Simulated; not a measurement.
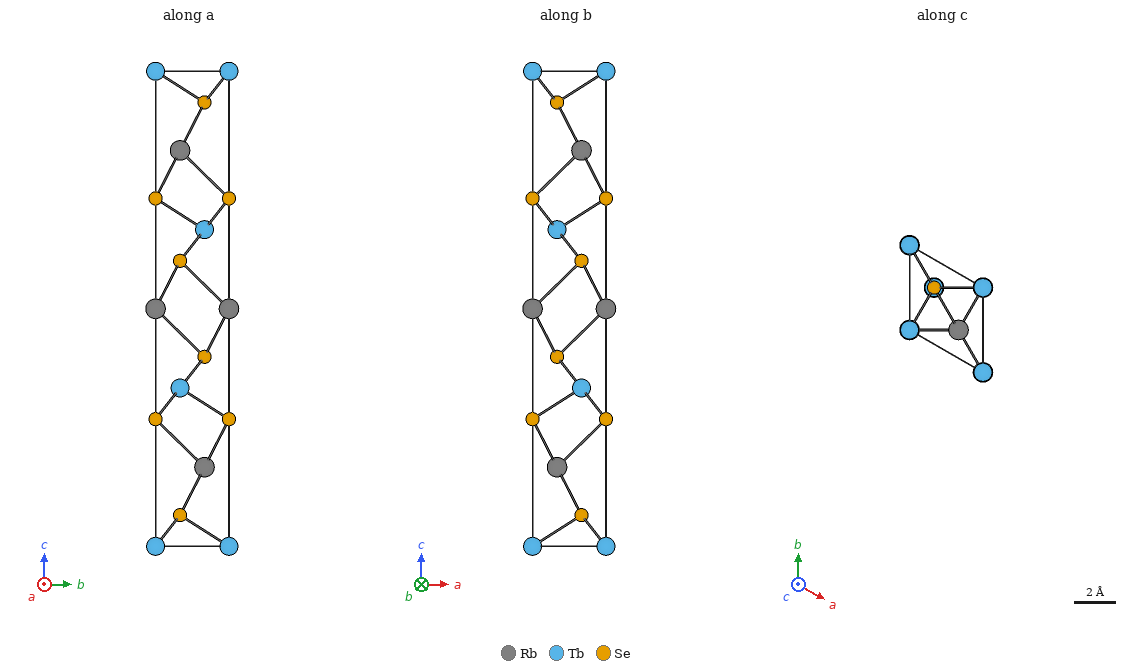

Crystal structure, ball-and-stick style, seen along the a axis, along the b axis and along the c axis. The frame is the conventional unit cell; atoms at its boundary are shown with their periodic copies.

Cell parameters: a = 4.22 Å, b = 4.22 Å, c = 23.67 Å, α = 90.00°, β = 90.00°, γ = 120.00°.

The composition is RbTbSe₂.

> Which of the Bravais lattices applies?

Rhombohedral (trigonal R) lattice; the crystal system is trigonal.

> Which space group does it belong to?

R-3m (No. 166), with Rb on 3b, Tb on 3a and Se on 6c.

> To which structure type does it belong?

Α-NaFeO₂ type.

It goes back to a structure type known for this compound. The cell was then strained or its atoms displaced on purpose. It was set up as input for a calculation with the program.

The PBEsol fixed-volume relaxation behind this (4 atoms in its input) was stopped at its time limit after 65 s of wall time on 4 threads (processor not recorded). The program was a development build.
